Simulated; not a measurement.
Band-structure calculation, with input and output: CO₂

CO₂ (3 atoms in the cell), computed with DFT, r2SCAN+rVV10, plane waves, PAW, no spin polarisation.

The structure was built on a prototype by a generator. The geometry comes from this level: r2scan-rvv10. Figures and captions count atoms from 1; the log counts them from 0 in places.

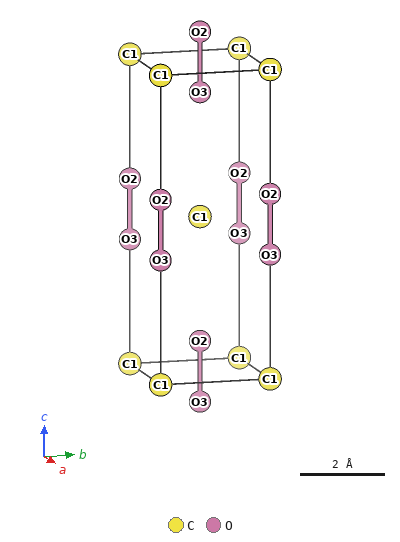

Fig. 1: The structure (ball-and-stick view of the cell 2 times as large as that of the calculation, set on its symmetry axes, seen slightly off an axis; atoms are numbered from 1 in the order of the input).

Input:
```yaml
crystal:
  lattice:
    - [-1.3621665395, 1.3621665395, 3.777148195]
    - [1.3621665395, -1.3621665395, 3.777148195]
    - [1.3621665395, 1.3621665395, -3.777148195]
  atoms:
    - { symbol: C, position: [0.0, 0.0, 0.0] }
    - { symbol: O, position: [0.598006522, 0.598006522, 0.0] }
    - { symbol: O, position: [0.401993478, 0.401993478, 0.0] }
kpoints:
  mp_grid: { grid: [14, 14, 14] }
  band_path:
    path:
      - [0.0, 0.0, 0.0]
      - [0.0, 0.0, 0.5]
      - [0.25, 0.25, 0.25]
      - [0.0, 0.5, 0.0]
      - [0.5, 0.5, -0.5]
      - [0.2825141478, 0.7174858522, -0.2825141478]
      - [-0.2825141478, 0.2825141478, 0.2825141478]
      - [-0.0650282956, 0.0650282956, 0.5]
      - [0.5, 0.5, -0.0650282956]
    npoints: 1
hamiltonian:
  xc: r2scan
  dispersion: rvv10
scf:
  occupations: { method: fermi_dirac, width: 0.03 }
  n_extra_bands: 4
output:
  forces: true
  stress: true
  eigenvalues: true
  write_density: true
  write_potential: true
  elf: true
  volumetric_format: npy
```

Hardware: 2 threads of Arm Neoverse V1, 24 GiB of memory available, shared host.

Run as:
```bash
dft run input.yaml --threads 2 --pin off --max-ram 2211MiB --backend cpu --events-out ev --progress --plain --runs-dir out
```

Log:
```
scf.n_extra_bands = 4 over 8 filled bands (N_el = 16.0): the run solves 12 bands
Engine: dft, aarch64-unknown-linux-gnu
Pseudopotentials: kind: paw
Pseudopotential: C, paw, valence charge 4, recommended cutoff 500 eV (meta_gga), C.paw
Pseudopotential: O, paw, valence charge 6, recommended cutoff 500 eV (meta_gga), O.paw
Functional definition: r2SCAN+rVV10
  parameter k0 = 0.174
  parameter k1 = 0.065
  parameter a1 = 4.9479
  exchange = r2scan_x(k0 = k0, k1 = k1, a1 = a1)
  correlation = r2scan_c + rvv10(11.95, 0.0093)
Crystal: 3 atoms, lattice volume = 28.034 Å³
Basis set: ecut = 500 eV, 689 PW (Γ), exchange–correlation on 144×144×144 points (64 copies of the dense FFT grid, shifted against one another)
Bands: 12, of which v1, the nominal top of the filled ones, is band 8 counted from 1 (7 counted from 0)
Symmetry: 16 space group operations
Space group: I4/mmm (ITA 139), of the structure as read, at distance tolerance 3.0e-5 Å
k-points: 244 of 2744
Non-local potential: C, projectors of the file, l = 0: 2, l = 1: 2, l = 2: 1
Non-local potential: O, projectors of the file, l = 0: 2, l = 1: 2, l = 2: 1
PAW form: soft (Blöchl's): semilocal exchange-correlation on the pseudo side does not see the compensation charge
rVV10 density: all electrons in the spheres
PAW frozen core: C, regenerated for the run's functional (the file was generated under x = pbe(κ = 0.804, μ = 0.2195149727645171), c = pbe(β = 0.06672455060314922))
PAW frozen core: O, regenerated for the run's functional (the file was generated under x = pbe(κ = 0.804, μ = 0.2195149727645171), c = pbe(β = 0.06672455060314922))
PAW one-centre angular grid: C, 302 points (default); XC on 239 of its mesh's 2573 points in the sphere
PAW one-centre angular grid: O, 302 points (default); XC on 160 Gauss nodes
Initial density: superposition of atomic densities (neutral atoms: chi_scale 0, normalization atom), corrected by the library's trained network
Initial wavefunctions: pseudopotential atomic-orbital guess
Functional: x = r2scan, c = r2scan + rvv10(b = 11.95, C = 0.0093); τ floored in thin density (d = 2e-4 eV/Å³)
SCF iter   1: F=—  HF=-1376.005246 eV  |F-HF|=—  |Δ(HF+E_count)|=         —  Δρ=3.66e-2  dr2=4.70e-1  dr2_τ=2.12e-1  ethr=1.77e-3  ⟨swp⟩=4.8  Hψ=15280  notcnv=0
preconditioner: auto → none  [insulator: Δε(μ)=1.102 eV  Ē_g=12.573 eV  σ=0.030 eV  W_gap=1.00  n_scr=10 (ndim 8)  ℏωp=28.1 eV  f_vac=0.004  D(μ)=0.00/eV (n_scr^D=0)  ε∞_Penn≈6.0]
SCF iter   2: F=—  HF=-1376.018311 eV  |F-HF|=—  |Δ(HF+E_count)|=   1.31e-2  Δρ=4.23e-2  dr2=4.64e-1  dr2_τ=7.50e-2  ethr=1.77e-3  ⟨swp⟩=2.5  Hψ=7452  notcnv=0
SCF iter   3: F=—  HF=-1375.937317 eV  |F-HF|=—  |Δ(HF+E_count)|=   8.10e-2  Δρ=7.36e-3  dr2=1.14e-2  dr2_τ=7.68e-4  ethr=1.77e-3  ⟨swp⟩=2.3  Hψ=5124  notcnv=0
SCF iter   4: F=—  HF=-1375.936359 eV  |F-HF|=—  |Δ(HF+E_count)|=   9.58e-4  Δρ=2.69e-3  dr2=1.57e-3  dr2_τ=1.97e-4  ethr=7.14e-5  ⟨swp⟩=2.1  Hψ=5706  notcnv=0
SCF iter   5: F=—  HF=-1375.936162 eV  |F-HF|=—  |Δ(HF+E_count)|=   1.97e-4  Δρ=4.43e-4  dr2=2.45e-5  dr2_τ=2.24e-6  ethr=9.79e-6  ⟨swp⟩=1.0  Hψ=2936  notcnv=0
SCF iter   6: F=—  HF=-1375.936169 eV  |F-HF|=—  |Δ(HF+E_count)|=   6.77e-6  Δρ=1.19e-4  dr2=4.27e-6  dr2_τ=4.58e-7  ethr=1.53e-7  ⟨swp⟩=2.7  Hψ=4411  notcnv=0
SCF iter   7: F=—  HF=-1375.936168 eV  |F-HF|=—  |Δ(HF+E_count)|=   5.17e-7  Δρ=2.74e-5  dr2=2.08e-7  dr2_τ=3.36e-9  ethr=2.67e-8  ⟨swp⟩=1.0  Hψ=2929  notcnv=0
SCF iter   8: F=-1375.936168 eV  HF=-1375.936168 eV  |F-HF|=4.55e-10  |Δ(HF+E_count)|=   1.25e-8  Δρ=2.67e-6  dr2=1.42e-9  dr2_τ=5.99e-11  ethr=6.25e-10  ⟨swp⟩=7.4  Hψ=15742  notcnv=0
SCF 1 converged in 8 iterations: F = -1375.936168 eV  dr2 = 1.42e-9
  greatest PAW one-centre occupation: 0.893 electrons in one spin orbital (limit 2), on the O atom at site 2 (counted from 0), in its partial waves of l = 0
```

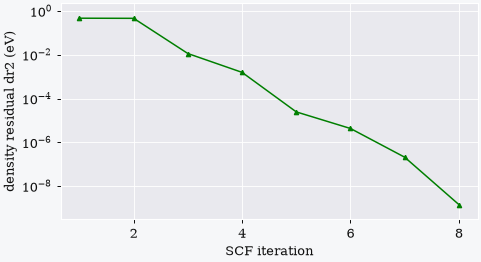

Fig. 2: Convergence of the self-consistent field: density residual dr2 against the SCF iteration. The residual falls at every step.

```
NSCF: frozen V_eff on 9 k-points
SCF converged after 8 iterations
Free energy (F): -1375.936168 eV
Harris-Foulkes:  -1375.936168 eV  (|F-HF|=4.55e-10)
Internal energy: -1375.936166 eV  (E = F + TS)
E sigma→0 (E₀):  -1375.936167 eV
Entropy (-TS):   -0.000002 eV (-0.001 meV/atom)
Fermi energy:    4.812998 eV
--- Per-component energies (eV) ---
  E_band       = -66.606175
  E_kinetic    = 413.160014
  E_local      = -821.332413  (includes V_loc(G=0)·N_el)
  E_nonlocal   = 125.033303
  E_hartree    = 269.564967
  E_xc         = -186.426403
  E_vxc        = -267.551843  (∫ρ·V_xc dr)
  E_paw        = -414.567501  (= ΣΔE_a)
  E_vpaw       = -72.304413  (= ΣTr[D̂ρ^β])
  E_aug_tail   = 0.001417  (compensation charges beyond the density's cutoff)
  E_vtau       = 17.258415  (kinetic-family band-sum trace: ∫τ·v_τ [+ j·A + Jᵃ·Aᵃ] dr)
  E_ewald      = -761.280895
  E_core_change = -0.088656  (= ΣΔE_core)
  E_smearing   = -0.000002  (= −TS)
  E_closure    = -0.000000  (closes the sum)
  Σ components = -1375.936168   (vs F -1375.936168, Δ=0.00e0)
--- Forces (eV/Å), atoms counted from 1 ---
  atom   1  C      0.00000000     0.00000000     0.00000000
  atom   2  O      0.00000000    -0.00000000    -0.00218911
  atom   3  O     -0.00000000    -0.00000000     0.00218911
  max |Σ_I F_I| component: 1.04e-17 eV/Å
--- Stress (GPa, compression-positive) ---
       -0.011405      -0.000000       0.000000
       -0.000000      -0.011405      -0.000000
       -0.000000      -0.000000      -0.014614
  P = ⅓ Tr σ = -0.0125 GPa (-0.125 kbar)
--- Band table (eV; the first three rows and the last of 244) ---
  k-point 0: bands = ["-19.9141", "-11.8952", "-3.2789", "-2.5957", "-0.8232", "-0.8232", "4.0605", "4.0605", "5.3038", "9.4086", "9.4086", "10.1373"]
  k-point 1: bands = ["-19.8346", "-11.8460", "-4.0240", "-2.5261", "-1.0232", "0.1503", "3.3322", "3.9510", "6.0788", "8.8360", "9.3818", "10.1174"]
  k-point 2: bands = ["-19.6092", "-11.7110", "-5.1019", "-2.3209", "-1.5521", "1.8243", "2.4182", "3.6523", "7.0658", "7.3981", "9.3539", "10.0561"]
  k-point 243: bands = ["-19.7536", "-12.6119", "-3.3638", "-0.9819", "-0.9819", "-0.9073", "4.3834", "4.3834", "5.5276", "7.7486", "9.4151", "9.4151"]
```

File bands.tsv:
```
# k_distance	band_0	band_1	band_2	band_3	band_4	band_5	band_6	band_7	band_8	band_9	band_10	band_11
# fermi_ev = 4.812998
# lock_threshold_ev = 1e-6
# [0, 0, 0] at k_distance = 0.000000
# [0, 0, 0.5] at k_distance = 1.630815
# [0.25, 0.25, 0.25] at k_distance = 2.046683
# [0, 0.5, 0] at k_distance = 3.199843
# [0.5, 0.5, -0.5] at k_distance = 4.425700
# [0.2825141478, 0.7174858522, -0.2825141478] at k_distance = 5.428885
# [-0.2825141478, 0.2825141478, 0.2825141478] at k_distance = 6.313055
# [-0.0650282956, 0.0650282956, 0.5] at k_distance = 7.316239
# [0.5, 0.5, -0.0650282956] at k_distance = 8.200409
# levels_relative_to = fermi_ev
# free_energy_ev = -1375.936168
# largest_residual_norms_ev = 1.758e-4 1.774e-4 4.563e-4 8.858e-4 4.405e-4 8.424e-4 6.611e-4 8.888e-4 6.791e-4 1.163e-3 7.326e-4 8.263e-4
0.000000	-24.727098	-16.708213	-8.091945	-7.408660	-5.636152	-5.636152	-0.752535	-0.752535	0.490802	4.595625	4.595625	5.324306
1.630815	-23.078214	-15.874196	-9.074924	-8.820323	-8.778117	-5.822821	-2.712317	-1.964173	0.243951	4.710803	4.759262	4.946899
2.046683	-23.078215	-15.875026	-8.952487	-8.952487	-8.753278	-5.884053	-2.342703	-2.342703	0.379561	4.558463	4.860846	4.860846
3.199843	-23.750617	-16.365667	-12.737936	-6.447275	-4.461493	-4.163430	-0.544917	-0.305985	0.267669	1.562220	4.044305	4.176636
4.425700	-24.566592	-17.424942	-8.176778	-5.794895	-5.794895	-5.720335	-0.429611	-0.429611	0.714619	2.935574	4.602065	4.602065
5.428885	-23.773695	-16.477283	-12.637389	-6.050118	-4.595602	-4.278787	-1.094031	-0.282733	0.824506	1.720997	3.881230	4.215101
6.313055	-23.773695	-16.477283	-12.637389	-6.050118	-4.595602	-4.278787	-1.094031	-0.282733	0.824506	1.720997	3.881230	4.215101
7.316239	-23.135621	-15.936216	-9.990285	-8.967345	-7.243353	-5.814039	-2.944958	-1.906161	0.698369	4.607750	4.633726	4.741674
8.200409	-23.135621	-15.936216	-9.990285	-8.967345	-7.243353	-5.814039	-2.944958	-1.906161	0.698369	4.607750	4.633726	4.741674
```

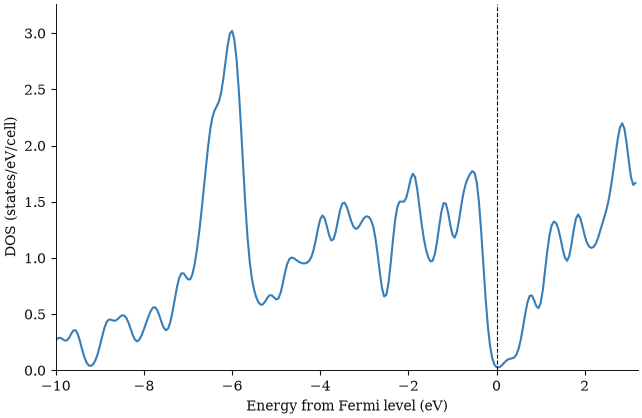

Fig. 3: Density of states (the curve is built from the levels of the k mesh with Gaussians 0.3 eV wide, which also blur the band edges), with energies from the Fermi level. Small ripples come from the finite k-point mesh.

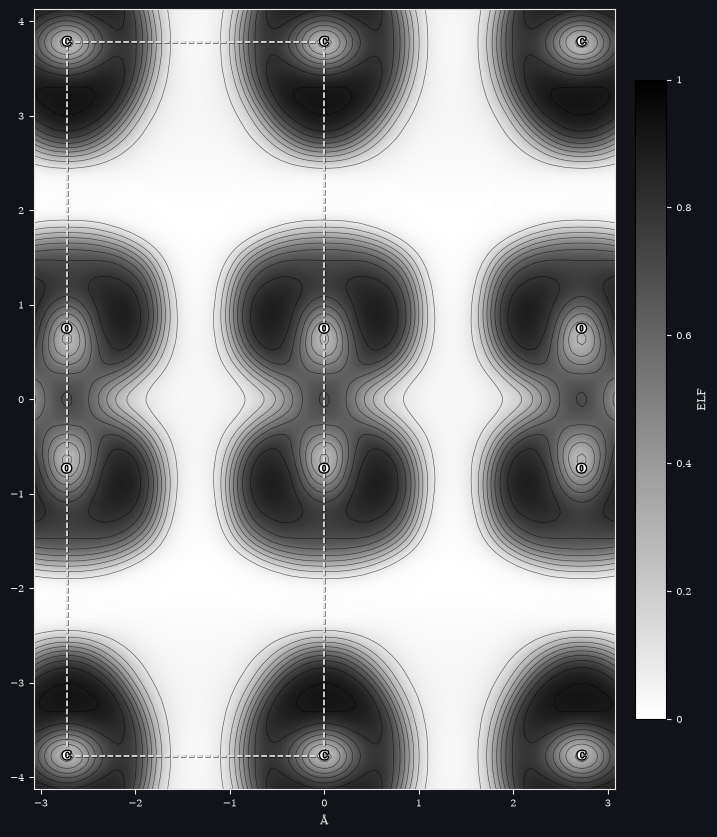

Fig. 4: ELF on the (010) plane of the conventional cell. The section cuts through C and O sites. O–O (1.48 Å): the ELF peaks at about 0.70 between the atoms. The plotted fields are those of the smooth pseudo-waves, so they aren't physical inside the PAW spheres.

Summary:

```tsv
quantity	value
outcome	converged
space group (tolerance 0.01 Å)	I4/mmm (139)
electrons treated	16
free energy	−1375.9362 eV
Fermi energy	4.813 eV
band gap	0.53 eV
pressure	−0.01 GPa
largest force (length of the vector)	0.002 eV/Å
wall time	12 s (CPU time 24 s)
peak memory	0.59 GiB
```
